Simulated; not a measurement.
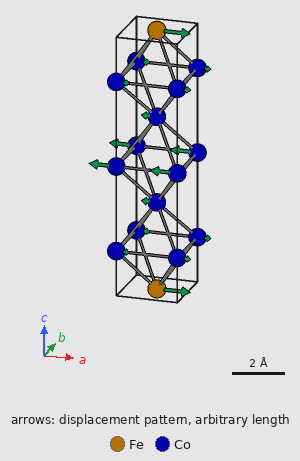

One vibrational mode of solid FeCo₅ (a generated structure) at the zone centre. The green arrows give the relative displacements of the atoms. Style: ball-and-stick. Shown: the cell of the calculation, from a free direction.

These are results of an electronic-structure code, DFT PBE, scalar-relativistic, plane waves, PAW, not measurements.

The input:
```yaml
crystal:
  lattice:
    - [2.4945790278, 0.0, 0.0]
    - [0.0, 2.4945790278, 0.0]
    - [0.0, 0.0, 10.6747704397]
  atoms:
    - { symbol: Fe, position: [0.5, 0.5, 0.0], spin: 2.82 }
    - { symbol: Co, position: [0.0, 0.0, 0.8271835284], spin: 1.85 }
    - { symbol: Co, position: [0.5, 0.5, 0.6656578589], spin: 1.9 }
    - { symbol: Co, position: [0.0, 0.0, 0.5], spin: 1.92 }
    - { symbol: Co, position: [0.5, 0.5, 0.3343421411], spin: 1.9 }
    - { symbol: Co, position: [0.0, 0.0, 0.1728164716], spin: 1.85 }
basis:
  ecutwfc: 420
kpoints:
  mp_grid: { grid: [14, 14, 4] }
hamiltonian:
  xc: pbe
scf:
  occupations: { method: gaussian, width: 0.2 }
output:
  eigenvalues: true
  populations: true
magnetization:
  spin_polarized: true
phonons:
  method: dfpt
  eigenvectors: true
```

Command:
```bash
dft run input.yaml --threads 4 --pin off --max-ram 8192MiB --backend cpu --events-out ev --progress --plain --runs-dir out
```

The frequencies depend somewhat on the k-mesh and the smearing.

Question: What mode is this, and where does it lie in the spectrum?

Answer: This is the E_u mode (doubly degenerate; one member of the set is drawn) at 117 cm⁻¹, optical level 2 of 10, counted from below, infrared-active by symmetry. The Fe and Co (2g) sublattices move against the Co (1b) and Co (2h) sublattices, along a; the kinetic energy is shared as Co 51 %, Fe 49 %. In this calculation the crystal has no gap, so free carriers would screen its infrared response.

Time and hardware: the PBE phonon run behind this took 7.1 min of wall time on 4 threads of Intel Xeon Platinum 8488C (Sapphire Rapids), with a peak memory of 4.4 GiB. The host was shared with other jobs. The program was a development build.
